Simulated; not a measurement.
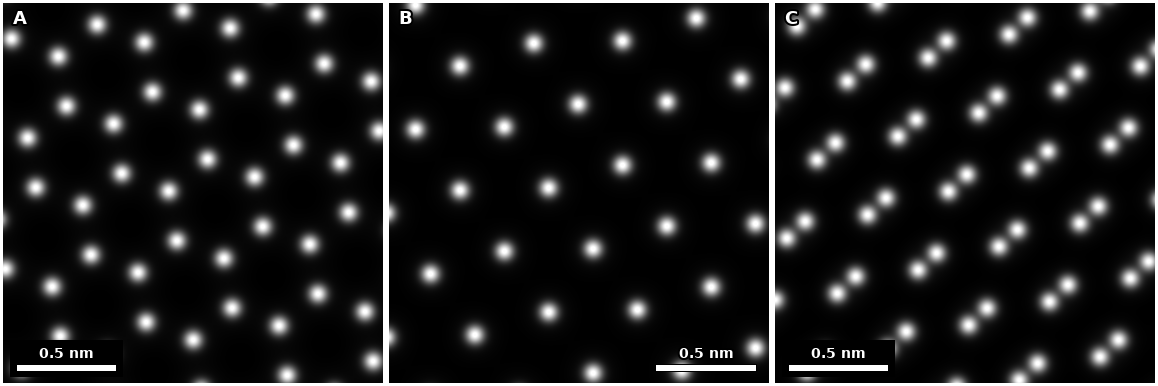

Three views of Ba (P6_3/mmc, No. 194) along different zone axes. The image is simulated as a sum over atoms of Z^1.8, blurred by a 0.75 Å probe (no channelling). The probe carries 25 % of its weight in a tail 2.5 times as wide. Structure used: the end point of a relaxation at fixed volume with DFT HSE06, scalar-relativistic, plane waves, PAW; the starting structure was generated, so it need not be a known form of this composition.

```
Ba
1.0
     4.43676    0.00000    0.00000
    -2.21838    3.84235    0.00000
     0.00000    0.00000    7.45045
Ba
2
Cartesian
  0.0000 2.5616 5.5878
  2.2184 1.2808 1.8626
```

**Match the panels to the zone axes [001], [100] and [101].**

A is [001]: projected cell 4.44 × 4.44 Å, 120°, plane group p6mm. B is [100]: projected cell 3.84 × 7.45 Å, 90°, plane group p2mg. C is [101]: projected cell 3.81 × 4.29 Å, 116°, plane group c2mm.

Time and hardware: the HSE06 fixed-volume relaxation behind this (2 atoms in its input) took 2.2 min on 4 threads of AMD EPYC 9R45 (Zen 5). The host was shared with other jobs. The program was a development build.
